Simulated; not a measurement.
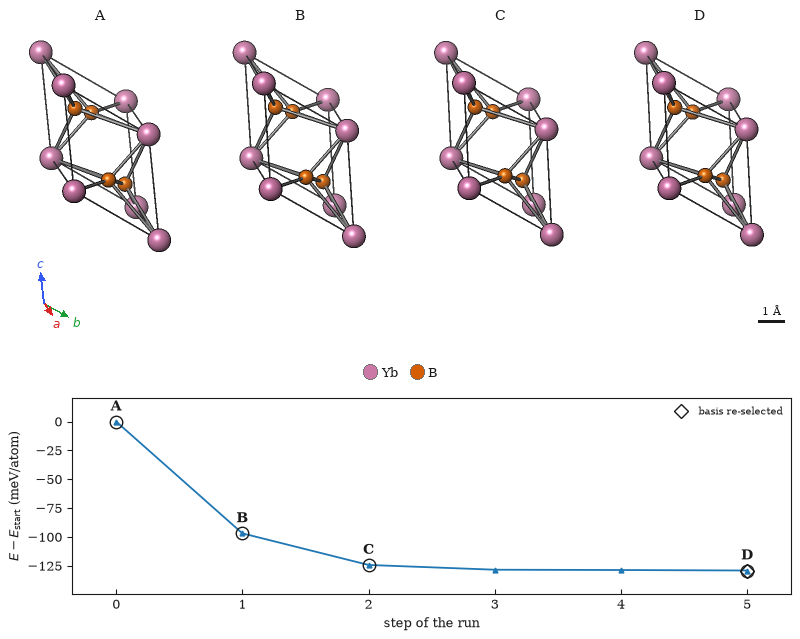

Frames of a relaxation of a crystal of YbB4 (a generated structure, set up in I4/mmm) (coarse preliminary run), marked on the history of the run. A ball-and-stick model of the cell of the calculation, seen slightly off an axis.

All numbers below come from DFT PBE, scalar-relativistic, plane waves, PAW. (plane-wave cutoff 420 eV; k-point mesh 6 × 6 × 6; occupations gaussian; smearing width 0.1 eV; no spin polarisation; cell and atoms relaxed; force threshold 0.04 eV/Å; at most 70 steps)

**Describe the path.**

After 4 accepted moves (5 points after the start) the energy has fallen by 129 meV per atom. Largest force component: 2.3 eV/Å at the start, 0.00085 eV/Å at the end. The pressure goes from 18.31 to −0.12 GPa. At 1 point the geometry stayed and the basis and grid were re-selected for the new cell (energy shift of 0.4 meV per atom at most each time). The largest moves relative to the cell, 0.058 Å, are those of B atoms. Yb stays in place. Cell: a = b = c 4.145 → 4.099 Å (−1.1 %), α 117.6° → 114.4°, β 117.6° → 114.4°, γ 94.2° → 100.1°. Volume −0.1 %. Among the contacts that change: B–B 1.610 → 1.748 Å, B–Yb 3.042 → 2.908 Å, B–Yb 2.373 → 2.431 Å. Bond angles that change, for instance: Yb–B–Yb 136.0° → 129.7°, Yb–B–Yb 129.7° → 132.1°, Yb–B–B 74.7° → 72.5°. The space group stays I4/mmm (No. 139). Energy changes below include the shifts from bases selected anew. From step 0 to 1: volume +0.2 %, energy −96.8 meV per atom. From step 1 to 2: B atoms move most (0.03 Å), volume −0.4 %, energy −27.4 meV per atom. From step 2 to 5: B atoms move most (0.02 Å), volume +0.1 %, energy −4.8 meV per atom.

| step | E − E(0), meV/atom | largest force component, eV/Å | pressure, GPa | volume, Å³/atom | note |
| --- | --- | --- | --- | --- | --- |
| 0 | 0.00 | 2.3287 | 18.31 | 10.406 |  |
| 1 | -96.84 | 1.3943 | 6.23 | 10.423 |  |
| 2 | -124.22 | 0.5149 | 1.08 | 10.385 |  |
| 3 | -128.35 | 0.0658 | -0.05 | 10.422 |  |
| 4 | -128.61 | 0.0003 | -0.17 | 10.399 |  |
| 5 | -129.03 | 0.0008 | -0.12 | 10.399 | same geometry, new basis |

Limits of the set-up: 4f states are treated without a Hubbard U.

Run time: the PBE cell relaxation behind this (5 atoms in its input) took 34 s of wall time on one thread of Arm Neoverse N1, with a peak memory of 0.35 GiB. The command was `dft run input.yaml --threads 1 --pin off --max-ram 2560MiB --backend cpu --events-out ev --progress --plain --runs-dir out`. The host was shared, so the time is rough. The program was a development build.
